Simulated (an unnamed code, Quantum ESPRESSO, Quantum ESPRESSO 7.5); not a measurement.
**Bi chain with a Cl atom bridging one bond: ballistic transmission**

Aim: the zero-bias transmission with pwcond for this junction: Bi chain with a Cl atom bridging one bond.

Main program and level: Quantum ESPRESSO 7.5; plane-wave DFT, PBE, GBRV ultrasoft pseudopotentials (cross-check by the unnamed code with PAW datasets).

## 1. Starting point

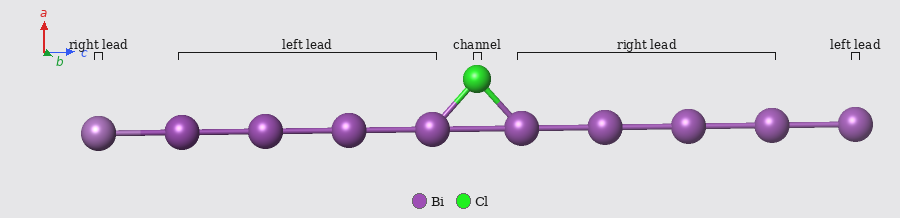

Start, viewed from the side, with the c axis across the page; bismuth purple, chlorine green. Some periodic images of atoms are drawn too.

The cell holds 9 atoms: 8 Bi and 1 Cl. Cell: a = 7.500 Å, b = 7.500 Å, c = 23.400 Å, α = 90.0°, β = 90.0°, γ = 90.0°. Regions: left lead, 4 atoms (4 Bi); channel, 1 atom (1 Cl); right lead, 4 atoms (4 Bi). Vacuum lies along a and b. The structure is stacked along c, and the current runs across the ab planes.

This run has no spin polarisation although its electron count is odd. A spin-polarised state was not tried and may lie lower.

## 2. Self-consistent run

One periodic cell holds a stretch of lead, the junction and more lead; the atoms stay as built.

Contents of scf.in:

```
&control
  prefix = 'scf'
  outdir = './out'
  pseudo_dir = './pseudo'
  calculation = 'scf'
  tprnfor = .true.
/
&system
  ibrav = 0
  nat = 9
  ntyp = 2
  ecutwfc = 34
  ecutrho = 170
  occupations = 'smearing'
  smearing = 'mv'
  degauss = 0.01
/
&electrons
  conv_thr = 1e-07
  mixing_beta = 0.25
  electron_maxstep = 120
  mixing_mode = 'local-TF'
/
ATOMIC_SPECIES
  Bi  208.9804  bi_pbe_v1.uspp.F.UPF
  Cl  35.4500  cl_pbe_v1.4.uspp.F.UPF
CELL_PARAMETERS angstrom
  7.50000000000000 0.00000000000000 0.00000000000000
  0.00000000000000 7.50000000000000 0.00000000000000
  0.00000000000000 0.00000000000000 23.40000000000000
ATOMIC_POSITIONS crystal
  Bi  0.500000000000 0.500000000000 0.000000000000
  Bi  0.500000000000 0.500000000000 0.123931623932
  Bi  0.500000000000 0.500000000000 0.247863247863
  Bi  0.500000000000 0.500000000000 0.371794871795
  Cl  0.729699040000 0.500000000000 0.438034188034
  Bi  0.500000000000 0.500000000000 0.504273504274
  Bi  0.500000000000 0.500000000000 0.628205128205
  Bi  0.500000000000 0.500000000000 0.752136752137
  Bi  0.500000000000 0.500000000000 0.876068376068
K_POINTS automatic
  1 1 3 0 0 0
```

Launch:

```bash
$ OMP_NUM_THREADS=1 mpirun -n 2 pw.x -nk 1 -in scf.in > scf.out
```

The program printed:

```text
Program PWSCF v.7.5 starts
[citation notice left out]

     Parallel version (MPI & OpenMP), running on       2 processor cores
     Number of MPI processes:                 2
     Threads/MPI process:                     1

     MPI processes distributed on     1 nodes
[...]
Current dimensions of program PWSCF are:
     Max number of different atomic species (ntypx) = 10
     Max number of k-points (npk) =  40000
     Max angular momentum in pseudopotentials (lmaxx) =  4
     Message from routine setup:
     using ibrav=0 with symmetry is DISCOURAGED, use correct ibrav instead

     R & G space division:  proc/nbgrp/npool/nimage =       2
     Subspace diagonalization in iterative solution of the eigenvalue problem:
     a serial algorithm will be used

     Parallelization info
     --------------------
     sticks:   dense  smooth     PW     G-vecs:    dense   smooth      PW
     Min        1354    1088    276               166170   118936   15246
     Max        1355    1089    277               166185   118941   15253
     Sum        2709    2177    553               332355   237877   30499

     Using Slab Decomposition

     bravais-lattice index     =            0
     lattice parameter (alat)  =      14.1729  a.u.
     unit-cell volume          =    8882.4953 (a.u.)^3
     number of atoms/cell      =            9
     number of atomic types    =            2
     number of electrons       =       127.00
     number of Kohn-Sham states=           77
     kinetic-energy cutoff     =      34.0000  Ry
     charge density cutoff     =     170.0000  Ry
     scf convergence threshold =      1.0E-07
     mixing beta               =       0.2500
     number of iterations used =            8  local-TF  mixing
     Exchange-correlation=  SLA  PW   PBX  PBC
                           (   1   4   3   4   0   0   0)

     celldm(1)=  14.172946  celldm(2)=   0.000000  celldm(3)=   0.000000
     celldm(4)=   0.000000  celldm(5)=   0.000000  celldm(6)=   0.000000

     crystal axes: (cart. coord. in units of alat)
               a(1) = (   1.000000   0.000000   0.000000 )
               a(2) = (   0.000000   1.000000   0.000000 )
               a(3) = (   0.000000   0.000000   3.120000 )

     reciprocal axes: (cart. coord. in units 2 pi/alat)
               b(1) = (  1.000000  0.000000  0.000000 )
               b(2) = (  0.000000  1.000000  0.000000 )
               b(3) = (  0.000000  0.000000  0.320513 )

     PseudoPot. # 1 for Bi read from file:
     ./pseudo/bi_pbe_v1.uspp.F.UPF
     Pseudo is Ultrasoft + core correction, Zval = 15.0
     Generated by new atomic code, or converted to UPF format
     Using radial grid of  899 points,  6 beta functions with:
                l(1) =   0
                l(2) =   0
                l(3) =   1
                l(4) =   1
                l(5) =   2
                l(6) =   2
     Q(r) pseudized with  6 coefficients,  rinner =    1.000   1.000   1.000
                                                       1.000   1.000

     PseudoPot. # 2 for Cl read from file:
     ./pseudo/cl_pbe_v1.4.uspp.F.UPF
     Pseudo is Ultrasoft + core correction, Zval =  7.0
     Generated by new atomic code, or converted to UPF format
     Using radial grid of  909 points,  6 beta functions with:
                l(1) =   0
                l(2) =   0
                l(3) =   1
                l(4) =   1
                l(5) =   2
                l(6) =   2
     Q(r) pseudized with  8 coefficients,  rinner =    1.300   1.300   1.300
                                                       1.300   1.300

     atomic species   valence    mass     pseudopotential
     Bi               15.00   208.98040     Bi( 1.00)
     Cl                7.00    35.45000     Cl( 1.00)

      2 Sym. Ops. (no inversion) found

   Cartesian axes

     site n.     atom                  positions (alat units)
         1        Bi     tau(   1) = (   0.5000000   0.5000000   0.0000000  )
         2        Bi     tau(   2) = (   0.5000000   0.5000000   0.3866667  )
         3        Bi     tau(   3) = (   0.5000000   0.5000000   0.7733333  )
         4        Bi     tau(   4) = (   0.5000000   0.5000000   1.1600000  )
         5        Cl     tau(   5) = (   0.7296990   0.5000000   1.3666667  )
         6        Bi     tau(   6) = (   0.5000000   0.5000000   1.5733333  )
         7        Bi     tau(   7) = (   0.5000000   0.5000000   1.9600000  )
         8        Bi     tau(   8) = (   0.5000000   0.5000000   2.3466667  )
         9        Bi     tau(   9) = (   0.5000000   0.5000000   2.7333333  )

     number of k points=     2  Marzari-Vanderbilt smearing, width (Ry)=  0.0100
                       cart. coord. in units 2pi/alat
        k(    1) = (   0.0000000   0.0000000   0.0000000), wk =   0.6666667
        k(    2) = (   0.0000000   0.0000000   0.1068376), wk =   1.3333333

     Dense  grid:   332355 G-vectors     FFT dimensions: (  60,  60, 192)

     Smooth grid:   237877 G-vectors     FFT dimensions: (  54,  54, 180)

     Estimated max dynamical RAM per process >     717.48 MB

     Estimated total dynamical RAM >       1.40 GB

     Check: negative core charge=   -0.000003

     Initial potential from superposition of free atoms

     starting charge     118.9997, renormalised to     127.0000

     negative rho (up, down):  3.648E-01 0.000E+00
     Starting wfcs are   76 randomized atomic wfcs +    1 random wfcs

     total cpu time spent up to now is        2.9 secs

     per-process dynamical memory:   187.0 Mb

     Self-consistent Calculation

     iteration #  1     ecut=    34.00 Ry     beta= 0.25
     Davidson diagonalization with overlap
     ethr =  1.00E-02,  avg # of iterations =  7.5

     negative rho (up, down):  4.071E-01 0.000E+00

     total cpu time spent up to now is       11.8 secs

     total energy              =   -1517.06488149 Ry
     estimated scf accuracy    <      21.09113232 Ry

     iteration #  2     ecut=    34.00 Ry     beta= 0.25
[...]
negative rho (up, down):  7.159E-01 0.000E+00

[...]
total energy              =   -1514.10064970 Ry
     estimated scf accuracy    <      13.66213950 Ry

     iteration #  3     ecut=    34.00 Ry     beta= 0.25
[...]
negative rho (up, down):  7.859E-01 0.000E+00

[...]
total energy              =   -1514.71527669 Ry
     estimated scf accuracy    <       0.86849478 Ry

     iteration #  4     ecut=    34.00 Ry     beta= 0.25
[...]
negative rho (up, down):  7.400E-01 0.000E+00

[...]
total energy              =   -1514.76386683 Ry
     estimated scf accuracy    <       0.31489801 Ry

     iteration #  5     ecut=    34.00 Ry     beta= 0.25
[...]
negative rho (up, down):  7.340E-01 0.000E+00

[...]
total energy              =   -1514.72280724 Ry
     estimated scf accuracy    <       0.11567908 Ry

     iteration #  6     ecut=    34.00 Ry     beta= 0.25
[...]
negative rho (up, down):  6.586E-01 0.000E+00

[...]
total energy              =   -1514.74174874 Ry
     estimated scf accuracy    <       0.02747568 Ry

     iteration #  7     ecut=    34.00 Ry     beta= 0.25
[...]
negative rho (up, down):  4.603E-01 0.000E+00

[...]
total energy              =   -1514.73013705 Ry
     estimated scf accuracy    <       0.02368901 Ry

     iteration #  8     ecut=    34.00 Ry     beta= 0.25
[...]
negative rho (up, down):  4.037E-01 0.000E+00

[...]
total energy              =   -1514.73007738 Ry
     estimated scf accuracy    <       0.00670026 Ry

     iteration #  9     ecut=    34.00 Ry     beta= 0.25
[...]
negative rho (up, down):  3.646E-01 0.000E+00

[...]
total energy              =   -1514.72890649 Ry
     estimated scf accuracy    <       0.00169309 Ry

     iteration # 10     ecut=    34.00 Ry     beta= 0.25
[...]
negative rho (up, down):  3.536E-01 0.000E+00

[...]
total energy              =   -1514.72886816 Ry
     estimated scf accuracy    <       0.00024195 Ry

     iteration # 11     ecut=    34.00 Ry     beta= 0.25
[...]
negative rho (up, down):  3.520E-01 0.000E+00

[...]
total energy              =   -1514.72885946 Ry
     estimated scf accuracy    <       0.00009724 Ry

     iteration # 12     ecut=    34.00 Ry     beta= 0.25
[...]
negative rho (up, down):  3.517E-01 0.000E+00

[...]
total energy              =   -1514.72887376 Ry
     estimated scf accuracy    <       0.00000913 Ry

     iteration # 13     ecut=    34.00 Ry     beta= 0.25
[...]
negative rho (up, down):  3.521E-01 0.000E+00

[...]
total energy              =   -1514.72887652 Ry
     estimated scf accuracy    <       0.00000646 Ry

     iteration # 14     ecut=    34.00 Ry     beta= 0.25
[...]
negative rho (up, down):  3.520E-01 0.000E+00

[...]
total energy              =   -1514.72887719 Ry
     estimated scf accuracy    <       0.00000078 Ry

     iteration # 15     ecut=    34.00 Ry     beta= 0.25
[...]
negative rho (up, down):  3.520E-01 0.000E+00

[...]
total energy              =   -1514.72887737 Ry
     estimated scf accuracy    <       0.00000029 Ry

     iteration # 16     ecut=    34.00 Ry     beta= 0.25
[...]
negative rho (up, down):  3.520E-01 0.000E+00

[...]
End of self-consistent calculation

          k = 0.0000 0.0000 0.0000 ( 29723 PWs)   bands (ev):

   -24.7657 -24.4929 -24.4466 -24.3198 -24.3069 -24.2588 -24.1659 -24.1281
   -24.1124 -24.1077 -24.0668 -23.9981 -23.8560 -23.8559 -23.8498 -23.8176
   -23.8108 -23.7509 -23.7405 -23.7352 -23.7341 -23.7331 -23.7327 -23.7188
   -23.7185 -23.7082 -23.7059 -23.6887 -23.6854 -23.6653 -23.6635 -23.6567
   -23.6495 -23.6309 -23.6302 -23.6057 -23.6036 -23.5899 -23.5293 -23.4424
   -19.2027 -12.8042 -12.7744 -12.5014 -12.1750 -11.7113 -11.0077 -10.4338
    -9.6857  -6.9398  -6.8090  -6.6968  -4.4534  -3.1651  -3.0685  -2.6179
    -2.5509  -2.4283  -2.2984  -2.1915  -1.8266  -1.6684  -1.3379  -1.2996
    -0.8200  -0.5445  -0.1906  -0.1322  -0.1205   0.2065   0.4085   1.0441
     1.2635   1.5865   1.8517   1.8541   2.6696

          k = 0.0000 0.0000 0.1068 ( 29722 PWs)   bands (ev):

   -24.7657 -24.4928 -24.4466 -24.3213 -24.3069 -24.2588 -24.1621 -24.1371
   -24.1124 -24.0895 -24.0668 -24.0186 -23.8558 -23.8558 -23.8350 -23.8179
   -23.8114 -23.7501 -23.7404 -23.7351 -23.7343 -23.7331 -23.7324 -23.7187
   -23.7185 -23.7086 -23.7059 -23.6898 -23.6894 -23.6652 -23.6634 -23.6568
   -23.6520 -23.6350 -23.6296 -23.6047 -23.6038 -23.5904 -23.5228 -23.4444
   -19.2027 -12.8361 -12.7186 -12.5355 -12.1767 -11.6673 -11.0892 -10.3471
    -9.7281  -6.9145  -6.8257  -6.6968  -4.3664  -3.6965  -2.6126  -2.5886
    -2.4529  -2.4015  -2.2136  -2.1354  -1.7934  -1.7772  -1.4869  -1.1879
    -1.0014  -0.7202  -0.6192  -0.0398   0.1061   0.3535   0.5717   0.9432
     1.5322   1.6160   1.7687   2.0242   2.4276

     the Fermi energy is    -1.2137 ev

!    total energy              =   -1514.72887752 Ry
     estimated scf accuracy    <       0.00000003 Ry
     smearing contrib. (-TS)   =      -0.00060168 Ry
     internal energy E=F+TS    =   -1514.72827584 Ry

     The total energy is F=E-TS. E is the sum of the following terms:
     one-electron contribution =   -1418.86888892 Ry
     hartree contribution      =     735.39276599 Ry
     xc contribution           =    -525.86441575 Ry
     ewald contribution        =    -305.38773717 Ry

     convergence has been achieved in  16 iterations

     negative rho (up, down):  3.520E-01 0.000E+00

     Forces acting on atoms (cartesian axes, Ry/au):

     atom    1 type  1   force =    -0.00096629    0.00000000   -0.00081172
     atom    2 type  1   force =     0.00371604    0.00000000    0.00071261
     atom    3 type  1   force =    -0.00403204    0.00000000   -0.00712028
     atom    4 type  1   force =    -0.13785430    0.00000000   -0.12967478
     atom    5 type  2   force =     0.27825179    0.00000000   -0.00002018
     atom    6 type  1   force =    -0.13784811    0.00000000    0.12969671
     atom    7 type  1   force =    -0.00403293    0.00000000    0.00713875
     atom    8 type  1   force =     0.00372719    0.00000000   -0.00070904
     atom    9 type  1   force =    -0.00096133    0.00000000    0.00078794

     Total force =     0.386307     Total SCF correction =     0.000628

[...]
=------------------------------------------------------------------------------=
   JOB DONE.
=------------------------------------------------------------------------------=
```

Elapsed: 2 min, on 2 MPI ranks of Arm Neoverse V2, shared host; peak memory 1.4 GiB; 4 min of CPU time.

Read from the output:

```
free energy  : -20608.9363 eV
Fermi energy : -1.214 eV
```

The program's own clock; routines nest. Time by routine:

```csv
routine,wall time (s),calls
PWSCF,119.7,1
electrons,115,1
c_bands,65.09,16
cegterg,63.82,32
h_psi,42.66,149
fftw,37.36,14226
vloc_psi,32.95,149
sum_band,23.82,16
newd,14.24,17
mix_rho,10.89,16
calbec,7.06,189
ffts,6.91,1878
add_vuspsi,4.69,149
s_psi,4.67,149
```

The run needed 16 iterations to bring the estimated error under 1e-07 Ry; the largest force on any atom, held or free, is 7.15 eV/Å.

(Part 1 of 3 ends here.)

[Logs are printed without paths, hosts, clocks, repeated set-up lines and the standing remarks that a program may print on its own settings, such as how far it seeks lower states.]

[Hosts, paths, dates, database ids (printed as entryN), source tags and the programs' standing remarks are cut or masked in the printed files.]

[Maps of the electrostatic potential energy from the unnamed code leave out the sawtooth potential of an applied field or a dipole correction, so their vacuum need not be flat; planar profiles and work functions include it.]
